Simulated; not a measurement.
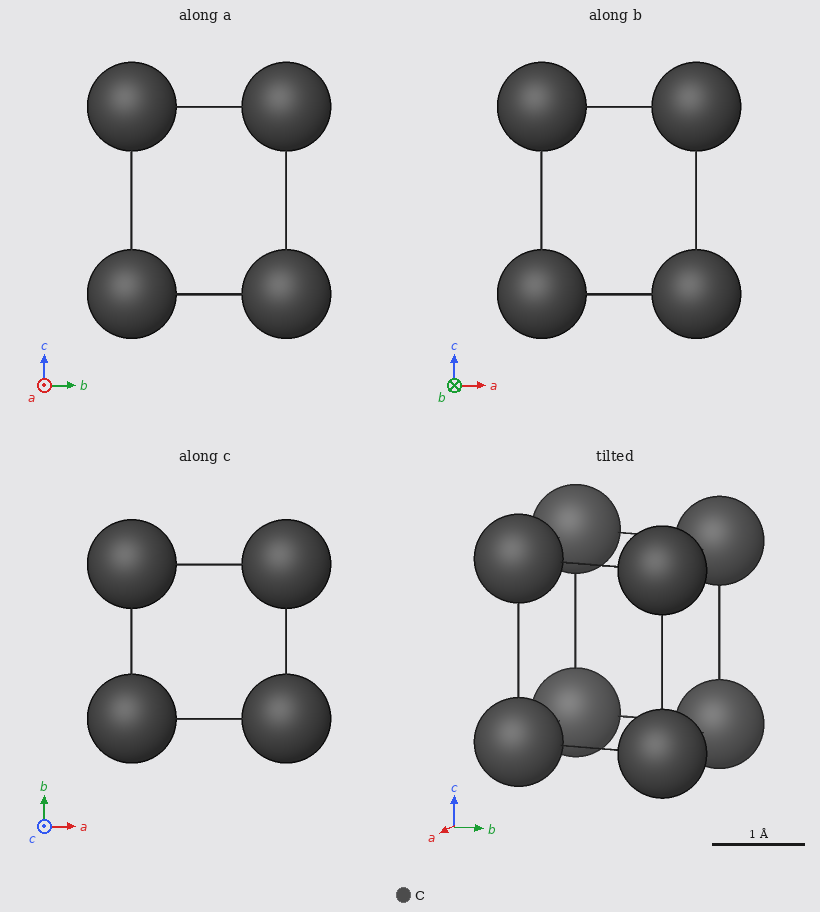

Drawn in the spheres-only manner and seen along the a axis, along the b axis, along the c axis and slightly off an axis. The parallelepiped is the conventional unit cell.

Lattice parameters: a = 1.686 Å, b = 1.686 Å, c = 2.044 Å, α = 90.00°, β = 90.00°, γ = 90.00°.

Q: From the views, write a table of Wyckoff sites.

A: Space group P4/mmm (No. 123).
| atom | site | x | y | z |
| --- | --- | --- | --- | --- |
| C | 1a | 0.0000 | 0.0000 | 0.0000 |

The starting point was a random cell made by a generator, so it need not be a real form of the element. The picture shows the end point of a geometry optimisation with DFT PBE, scalar-relativistic, plane waves, PAW.

The PBE cell relaxation behind this took 2.8 min on one thread of Intel Xeon at 2.5 GHz (Skylake/Cascade Lake), with a peak memory of 0.47 GiB. The host was shared, and the program was a development build.
